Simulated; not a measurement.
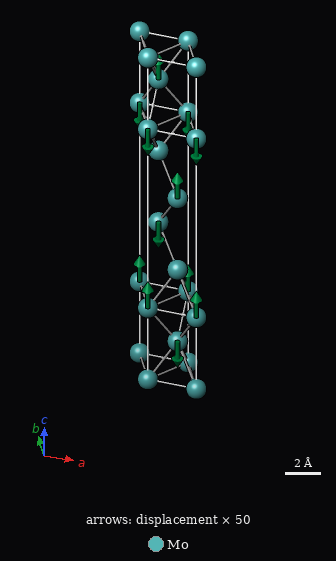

A relaxation of solid Mo (built on the samarium (9R)_166 type) (coarse preliminary run). The starting structure is drawn; green arrows show the displacements (the part carried along by the change of the cell is left out), magnified 50 times.

A ball-and-stick model of the conventional cell (3 times the calculation's cell), seen from a free direction. Lengths and directions refer to the drawn axes.

Case: samarium (9R) type (R-3m, No. 166).

All numbers below come from DFT PBEsol, scalar-relativistic, plane waves, PAW. (plane-wave cutoff 420 eV; k-point mesh 6 × 6 × 6; occupations gaussian; smearing width 0.1 eV; no spin polarisation; cell and atoms relaxed; force threshold 0.04 eV/Å; at most 70 steps)

What did the optimiser do to the structure, and how much energy did it gain?

The energy falls by 351 meV per atom in 8 accepted moves (10 points after the start). The largest force component goes from 0.13 to 0.0051 eV/Å. The pressure goes from −30.94 to −0.14 GPa. The line search rejected the trial step at point 8 of the run, counted from 0. The SCF was repeated once at an unchanged geometry on a basis and grid sized afresh for the cell, which shifted the energy by 0.3 meV per atom at most. The largest moves relative to the cell, 0.036 Å, are those of Mo atoms. Cell: a = b 2.980 → 2.953 Å (−0.9 %), c 21.605 → 18.656 Å (−13.7 %). Volume −15.2 %. Some distances before and after: Mo–Mo 2.954 → 2.656 Å, Mo–Mo 2.953 → 2.740 Å, Mo–Mo 2.980 → 2.953 Å. The space group stays R-3m (No. 166).

Cost: the PBEsol cell relaxation behind this (3 atoms in its input) took 24 s on one thread (processor not recorded). The program was a development build.
